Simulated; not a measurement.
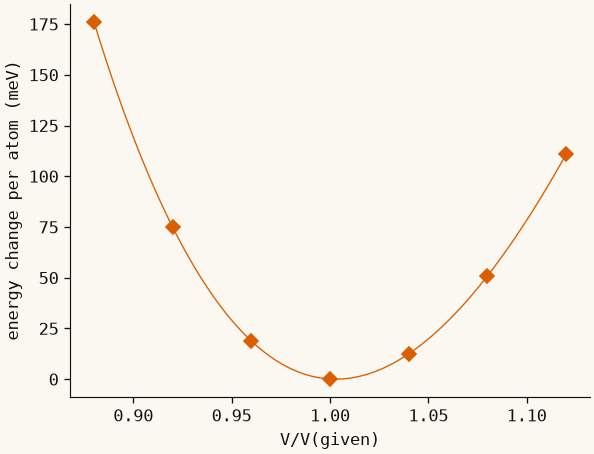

The picture above shows the energy change per atom against V/V(given).

Computed with an electronic-structure code: plane-wave DFT, scalar-relativistic PAW made under PBE with cores redone for the functional, no dispersion; the given relaxed cell is scaled uniformly, energy at zero smearing counts from the unscaled cell, pressure at the given Fermi-Dirac smearing is positive in compression. Level: PBE, spin-polarised. The state reached is without moments.

### For which of these solids was it computed?
A. Nb, Im-3m (No. 229), 18.1 Å³/atom
B. Zr, Fm-3m (No. 225), 23.1 Å³/atom
C. La, P6_3/mmc (No. 194), 37.3 Å³/atom

A, Nb: energy change per atom from 0 meV to 176 meV, V0 18.14 Å³/atom, B0 170 GPa. The others give: Zr, energy change per atom from 0 meV to 119 meV, V0 23.19 Å³/atom, B0 91.1 GPa; La, energy change per atom from 0.00 meV to 43.92 meV, V0 37.1 Å³/atom, B0 24.8 GPa.

For Zr, limits of the calculation: search for a lower magnetic state is off.

Run times: 21 timed runs behind this (PBE equation of state) took 2 to 30 s of wall time each (median 2.9 s), on 2 to 4 threads of Arm Neoverse V2 (where recorded). Some hosts were shared, and the program was a development build.
